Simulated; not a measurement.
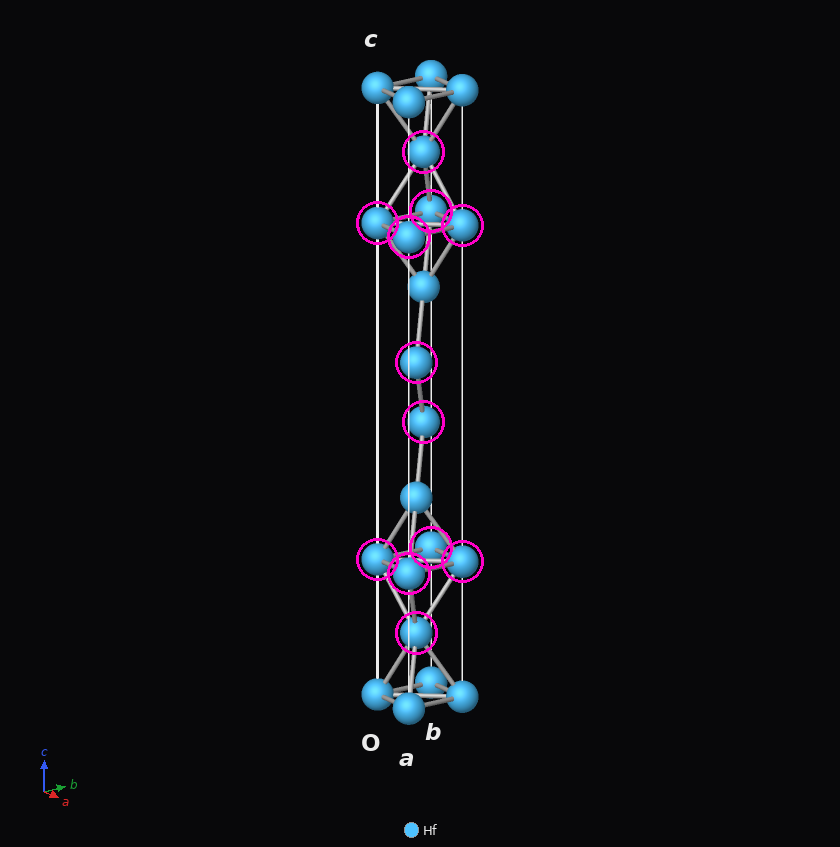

For Hf, the end point of a relaxation with DFT PBE, scalar-relativistic, plane waves, PAW; the starting structure was generated, so it need not be a known form of this composition: one unit cell; the ringed atoms, with their copies on corners, edges and faces, form one crystallographic orbit. Geometry calculated from the standardised cell; symmetry tolerance 0.002 Å.

a = 3.196 Å, b = 3.196 Å, c = 23.008 Å, α = 90.00°, β = 90.00°, γ = 120.00°; space group No. 166, R-3m, hexagonal axes.

Which Wyckoff position do the ringed atoms fill?

Hf on 6c, site symmetry 3m: 36 operations a cell over 6 that keep the site give 6 atoms, with 1 free parameter.

One of them lies at (1/3, 2/3, 0.889). List the coordinates of all.

(1/3, 2/3, 0.889); (0, 0, 0.777); (0, 0, 0.223); (2/3, 1/3, 0.111); (2/3, 1/3, 0.556); (1/3, 2/3, 0.444).

Timing: the PBE cell relaxation behind this (3 atoms in its input) needed 4.3 min on one thread (processor not recorded). The program was a development build.
